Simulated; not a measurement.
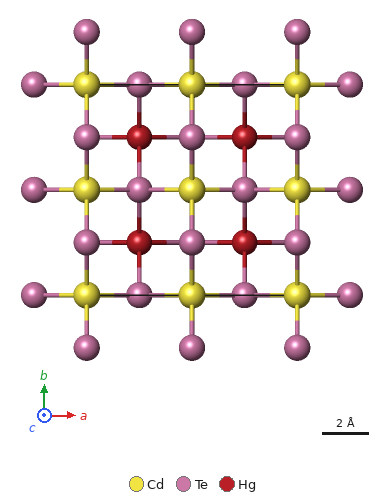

Starting frame of a dynamics run of a 16-atom cell of CdHgTe2. Style: ball-and-stick. Shown: the simulation cell, along the c axis. Bonds to atoms that aren't drawn are left out.

Method: DFT, PBE, plane waves, PAW.

The input:
```yaml
crystal:
  lattice:
    - [9.2966414085, 0.0, 0.0]
    - [0.0, 9.2966414085, 0.0]
    - [0.0, 0.0, 6.5494635304]
  atoms:
    - { symbol: Cd, position: [0.0, 0.0, 0.0] }
    - { symbol: Te, position: [0.0, 0.25, 0.2488625336] }
    - { symbol: Hg, position: [0.25, 0.25, 0.5] }
    - { symbol: Te, position: [0.25, 0.0, 0.7511374664] }
    - { symbol: Cd, position: [0.0, 0.5, 0.0] }
    - { symbol: Te, position: [0.0, 0.75, 0.2488625336] }
    - { symbol: Hg, position: [0.25, 0.75, 0.5] }
    - { symbol: Te, position: [0.25, 0.5, 0.7511374664] }
    - { symbol: Cd, position: [0.5, 0.0, 0.0] }
    - { symbol: Te, position: [0.5, 0.25, 0.2488625336] }
    - { symbol: Hg, position: [0.75, 0.25, 0.5] }
    - { symbol: Te, position: [0.75, 0.0, 0.7511374664] }
    - { symbol: Cd, position: [0.5, 0.5, 0.0] }
    - { symbol: Te, position: [0.5, 0.75, 0.2488625336] }
    - { symbol: Hg, position: [0.75, 0.75, 0.5] }
    - { symbol: Te, position: [0.75, 0.5, 0.7511374664] }
kpoints:
  mp_grid: { grid: [2, 2, 2] }
hamiltonian:
  xc: pbe
scf:
  occupations: { method: fermi_dirac, width: 0.112 }
md:
  ensemble: nvt_nose_hoover
  temperature: 1300
  timestep: 1.0
  n_steps: 30
  initial_velocities: maxwell_boltzmann
  seed: 3733
```

Run as
```bash
dft run input.yaml --threads 4 --pin off --max-ram 3686MiB --backend cpu --events-out ev --progress --plain --runs-dir out
```

### Predict how the run goes.

The mean temperature in the second half is 1048 K (standard deviation 89 K). The potential energy still changes at the end, so equilibrium isn't shown. The potential energy in the second half lies on average 30.8 meV per atom above the first frame. Root-mean-square distances from the starting positions over the second half, with the common drift of all atoms taken out: Cd 0.13 Å, Hg 0.10 Å, Te 0.09 Å. The run lasts only 30 fs, too short to tell vibration from diffusion.

Along the run (each row but the first and the last is the mean over the interval that it begins):

```json
{"time (fs)": "0.0", "potential energy (meV/atom)": "0.0", "T (K)": "1300"}
{"time (fs)": "3.0", "potential energy (meV/atom)": "1.2", "T (K)": "1290"}
{"time (fs)": "6.0", "potential energy (meV/atom)": "3.3", "T (K)": "1273"}
{"time (fs)": "9.0", "potential energy (meV/atom)": "6.5", "T (K)": "1246"}
{"time (fs)": "12.0", "potential energy (meV/atom)": "10.8", "T (K)": "1211"}
{"time (fs)": "15.0", "potential energy (meV/atom)": "16.0", "T (K)": "1168"}
{"time (fs)": "18.0", "potential energy (meV/atom)": "22.1", "T (K)": "1119"}
{"time (fs)": "21.0", "potential energy (meV/atom)": "28.9", "T (K)": "1063"}
{"time (fs)": "24.0", "potential energy (meV/atom)": "36.3", "T (K)": "1003"}
{"time (fs)": "27.0", "potential energy (meV/atom)": "44.2", "T (K)": "940"}
{"time (fs)": "30.0", "potential energy (meV/atom)": "49.6", "T (K)": "896"}
```

The paths of the atoms, magnified 3 times:

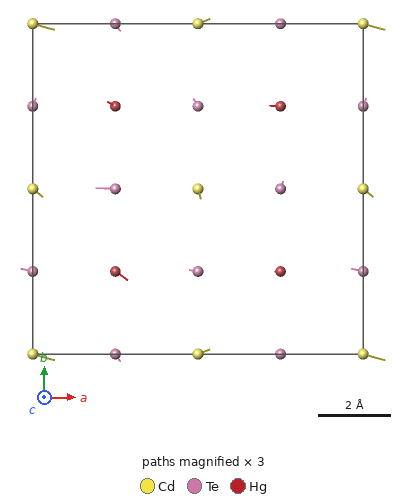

Time and hardware: the PBE dynamics run behind this (16 atoms in its input) took 6 min (wall time) on 4 threads of AMD EPYC (Zen 3), with a peak memory of 2.6 GiB. The host was shared, and the program was a development build.
